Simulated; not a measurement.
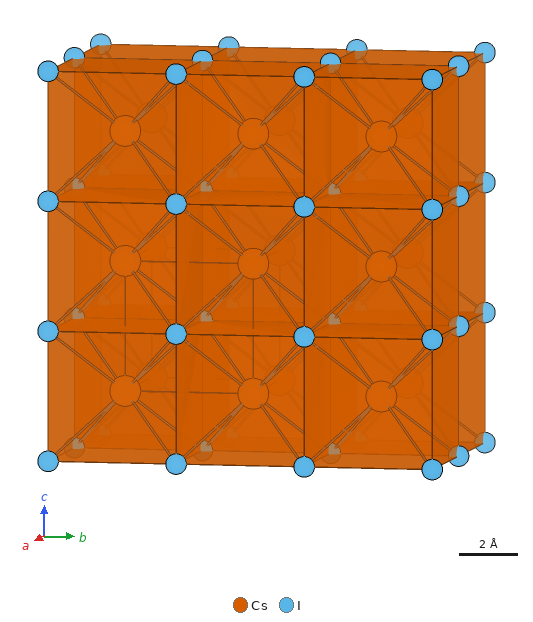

Figure 1. The structure (polyhedral view of the cell of the calculation, repeated 1 × 2 × 2, seen slightly off an axis; polyhedra are completed across the faces of the cell).

# CsI: single-point calculation

System: CsI (Pm-3m, 2 atoms in the cell).
Method: DFT, r2SCAN, plane waves, PAW, spin-orbit coupling.

The structure was built on a prototype by a generator; it need not be a known phase.

Input file
```yaml
crystal:
  lattice:
    - [4.5667002916, 0.0, 0.0]
    - [0.0, 4.5667002916, 0.0]
    - [0.0, 0.0, 4.5667002916]
  atoms:
    - { symbol: Cs, position: [0.0, 0.0, 0.0] }
    - { symbol: I, position: [0.5, 0.5, 0.5] }
  symmetry: { detect: false }
basis:
  ecutwfc: 500
  ecutrho_ratio: 4
kpoints:
  mp_grid: { grid: [3, 3, 3] }
hamiltonian:
  xc: r2scan
scf:
  occupations: { method: fermi_dirac, width: 0.025 }
output:
  forces: true
  stress: true
magnetization:
  noncollinear: true
  spin_orbit: true
```

Run as:
```bash
dft run input.yaml --threads 4 --pin off --max-ram 9216MiB --backend cpu --events-out ev --progress --plain --runs-dir out
```

The program's output
```
Engine: dft, aarch64-unknown-linux-gnu
Pseudopotentials: kind: paw_fr
Pseudopotential: Cs, paw_fr, valence charge 9, recommended cutoff 500 eV (meta_gga), Cs.paw#standard-fr
Pseudopotential: I, paw_fr, valence charge 17, recommended cutoff 500 eV (meta_gga), I.paw#standard-fr
Functional definition: r2SCAN
  parameter k0 = 0.174
  parameter k1 = 0.065
  parameter a1 = 4.9479
  exchange = r2scan_x(k0 = k0, k1 = k1, a1 = a1)
  correlation = r2scan_c
non-collinear run that drives no moment, with spin-orbit: no starting moment large enough to seed its density (crystal.atoms[].spin), no starting occupations that ask for one, no magnetisation constraint and no magnetic field, so the semilocal B_xc is pinned to zero
Crystal: 2 atoms, lattice volume = 95.237 Å³
Basis set: ecut = 500 eV, 2469 PW (Γ), exchange–correlation on 144×144×144 points (64 copies of the dense FFT grid, shifted against one another)
Bands: 34, of which v1, the nominal top of the filled ones, is band 26 counted from 1 (25 counted from 0)
Symmetry: 1 space group operations
k-points: 27
Projection manifold: j_resolved (fully-relativistic pseudo-atomic orbitals)
Non-local potential: Cs, projectors of the file, l = 0: 3, l = 1: 4, l = 2: 4, l = 3: 4
Non-local potential: I, projectors of the file, l = 0: 2, l = 1: 4, l = 2: 4, l = 3: 4
PAW form: soft (Blöchl's): semilocal exchange-correlation on the pseudo side does not see the compensation charge
PAW frozen core: Cs, regenerated for the run's functional (the file was generated under x = pbe(κ = 0.804, μ = 0.2195149727645171), c = pbe(β = 0.06672455060314922))
PAW frozen core: I, regenerated for the run's functional (the file was generated under x = pbe(κ = 0.804, μ = 0.2195149727645171), c = pbe(β = 0.06672455060314922))
PAW one-centre angular grid: Cs, 302 points (default); XC on 160 Gauss nodes
PAW one-centre angular grid: I, 590 points (default); XC on 283 of its mesh's 2799 points in the sphere
Initial density: superposition of atomic densities (chi_scale 0.1, normalization cell, long waves kept (reshape's long-wave potential 0.00 eV rms))
Initial wavefunctions: pseudopotential atomic-orbital guess
Functional: x = r2scan, c = r2scan; τ floored in thin density (d = 2e-4 eV/Å³)
SCF iter   1: F=—  HF=-13193.567399 eV  |F-HF|=—  |Δ(HF+E_count)|=         —  Δρ=3.24e-2  dr2=2.38e0  dr2_τ=1.55e-3  dr2_m=8.63e-8 (ungated)  ethr=3.10e-3  |M|=6.63e-8 ∫|m|=1.64e-3 μB  |m|>n=0.0e0 m-floor=0.0e0 τ_xc=0.0e0  β_m=0.30  ⟨swp⟩=12.6  Hψ=6414  notcnv=0
preconditioner: auto → Resta (q_TF=auto, 2.197 Å⁻¹)  ε∞=2.6  [insulator: Δε(μ)=2.784 eV  Ē_g=11.264 eV  σ=0.025 eV  W_gap=1.00  n_scr=18 (ndim 8)  ℏωp=14.2 eV  f_vac=0.000  D(μ)=0.00/eV (n_scr^D=0)  ε∞_Penn≈2.6]
spin=Noncollinear: Resta preconditioning applied to the charge; magnetization (m_x, m_y, m_z) channels mix plain (no charge-response kernel on spin).
SCF iter   2: F=—  HF=-13192.969036 eV  |F-HF|=—  |Δ(HF+E_count)|=   5.98e-1  Δρ=1.98e-2  dr2=8.88e-1  dr2_τ=4.67e-4  dr2_m=8.52e-9 (ungated)  ethr=3.10e-3  |M|=9.91e-8 ∫|m|=1.03e-4 μB  |m|>n=0.0e0 m-floor=0.0e0 τ_xc=0.0e0  β_m=0.52  ⟨swp⟩=3.8  Hψ=1978  notcnv=0  defer=78
SCF iter   3: F=—  HF=-13192.632667 eV  |F-HF|=—  |Δ(HF+E_count)|=   3.36e-1  Δρ=3.39e-3  dr2=1.93e-2  dr2_τ=4.72e-5  dr2_m=1.39e-8 (ungated)  ethr=3.10e-3  |M|=7.72e-8 ∫|m|=1.68e-4 μB  |m|>n=0.0e0 m-floor=0.0e0 τ_xc=0.0e0  β_m=0.71  ⟨swp⟩=4.5  Hψ=1992  notcnv=0  defer=78
SCF iter   4: F=—  HF=-13192.633756 eV  |F-HF|=—  |Δ(HF+E_count)|=   1.09e-3  Δρ=1.08e-3  dr2=1.60e-3  dr2_τ=9.24e-6  dr2_m=1.01e-8 (ungated)  ethr=7.44e-5  |M|=7.25e-8 ∫|m|=2.84e-5 μB  |m|>n=0.0e0 m-floor=0.0e0 τ_xc=0.0e0  β_m=0.86  ⟨swp⟩=4.0  Hψ=1728  notcnv=0  defer=78
SCF iter   5: F=—  HF=-13192.634156 eV  |F-HF|=—  |Δ(HF+E_count)|=   3.99e-4  Δρ=2.17e-4  dr2=4.12e-5  dr2_τ=9.35e-7  dr2_m=7.54e-10 (ungated)  ethr=6.15e-6  |M|=3.03e-8 ∫|m|=2.08e-6 μB  |m|>n=0.0e0 m-floor=0.0e0 τ_xc=0.0e0  β_m=0.83  ⟨swp⟩=2.7  Hψ=1624  notcnv=0  defer=78
SCF iter   6: F=—  HF=-13192.634189 eV  |F-HF|=—  |Δ(HF+E_count)|=   3.37e-5  Δρ=5.05e-5  dr2=2.50e-6  dr2_τ=1.98e-8  dr2_m=1.92e-12 (ungated)  ethr=1.58e-7  |M|=1.66e-8 ∫|m|=7.10e-7 μB  |m|>n=0.0e0 m-floor=0.0e0 τ_xc=0.0e0  β_m=0.91  ⟨swp⟩=2.0  Hψ=1542  notcnv=0  defer=78
SCF iter   7: F=-13192.634193 eV  HF=-13192.634193 eV  |F-HF|=4.53e-8  |Δ(HF+E_count)|=   4.21e-6  Δρ=7.30e-6  dr2=3.51e-8  dr2_τ=1.53e-9  dr2_m=1.72e-13 (ungated)  ethr=3.85e-10  |M|=4.07e-11 ∫|m|=3.94e-9 μB  |m|>n=0.0e0 m-floor=0.0e0 τ_xc=0.0e0  ⟨swp⟩=4.0  Hψ=3626  notcnv=0
SCF 1 converged in 7 iterations: F = -13192.634193 eV  dr2 = 3.51e-8
  greatest PAW one-centre occupation: 0.998 electrons in one spin orbital (limit 2), on the I atom at site 1 (counted from 0), in its partial waves of l = 2
```

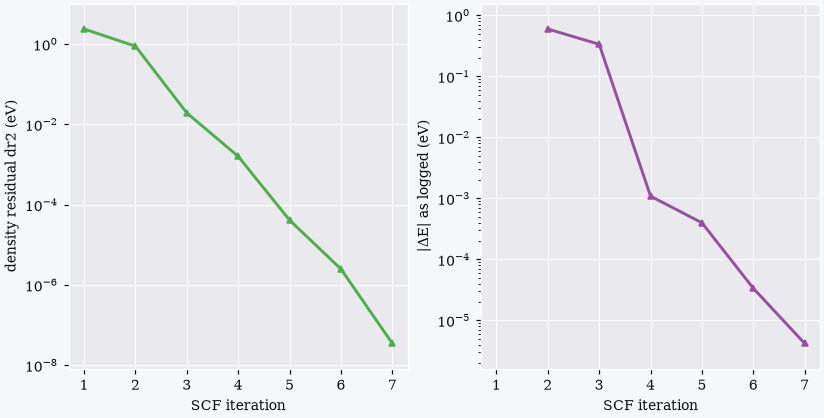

Figure 2. Convergence of the self-consistent field: density residual dr2 and size of the energy change against the SCF iteration. The residual falls at every step.

```
SCF converged after 7 iterations
Magnetization: |M| = 0.0000 μB,  M = (-0.0000, -0.0000, +0.0000) μB
Absolute magnetization: 0.0000 μB (∫|m|, with the PAW one-centre terms)
  site 0: m = (+0.0000, +0.0000, -0.0000) μB, |m| = 0.0000 μB  (R = 1.63 Å)
  site 1: m = (-0.0000, -0.0000, +0.0000) μB, |m| = 0.0000 μB  (R = 1.63 Å)
Free energy (F): -13192.634193 eV
Harris-Foulkes:  -13192.634193 eV  (|F-HF|=4.53e-8)
Internal energy: -13192.634193 eV  (E = F + TS)
E sigma→0 (E₀):  -13192.634193 eV
Fermi energy:    6.109274 eV
--- Per-component energies (eV) ---
  E_band       = -453.103298
  E_kinetic    = 332.104140
  E_local      = -2448.263894  (includes V_loc(G=0)·N_el)
  E_nonlocal   = -59.977634
  E_hartree    = 1218.149362
  E_xc         = -284.399010
  E_vxc        = -278.555214  (∫ρ·V_xc dr)
  E_paw        = -9908.392454  (= ΣΔE_a)
  E_vpaw       = -449.597149  (= ΣTr[D̂ρ^β])
  E_aug_tail   = -0.000033  (compensation charges beyond the density's cutoff)
  E_vtau       = 14.890386  (kinetic-family band-sum trace: ∫τ·v_τ [+ j·A + Jᵃ·Aᵃ] dr)
  E_ewald      = -2041.989978
  E_core_change = 0.135307  (= ΣΔE_core)
  E_smearing   = -0.000000  (= −TS)
  E_closure    = -0.000000  (closes the sum)
  Σ components = -13192.634193   (vs F -13192.634193, Δ=0.00e0)
--- Forces (eV/Å), atoms counted from 1 ---
  atom   1  Cs    -0.00000000    -0.00000001     0.00000003
  atom   2  I     -0.00000013    -0.00000013     0.00000026
  max |Σ_I F_I| component: 2.92e-7 eV/Å
--- Stress (GPa, compression-positive) ---
        0.466048      -0.000000       0.000000
       -0.000000       0.466043       0.000001
        0.000000       0.000001       0.466045
  P = ⅓ Tr σ = 0.4660 GPa (4.660 kbar)
```

Summary

| quantity | value |
| --- | --- |
| outcome | converged |
| space group (tolerance 0.01 Å) | Pm-3m (221) |
| electrons treated | 26 |
| free energy | −13192.6342 eV |
| Fermi energy | 6.109 eV |
| net moment of the cell | 0.00 μB |
| integrated absolute moment | 0.00 μB |
| pressure | 0.47 GPa |
| largest force (length of the vector) | under 0.001 eV/Å |
| hardware | 4 threads of Arm Neoverse V1, 24 GiB of memory available, shared host |
| wall time | 14 s (CPU time 54 s) |
| peak memory | 1 GiB |

Remarks

Settings chosen away from the usual ones: scf.occupations.method = "fermi_dirac", scf.occupations.width = 0.025, crystal.symmetry = {"detect": false}, kpoints.mp_grid.grid = [3, 3, 3]. These settings are looser than, or depart from, a standard set-up, so the numbers are not reference values for this system.
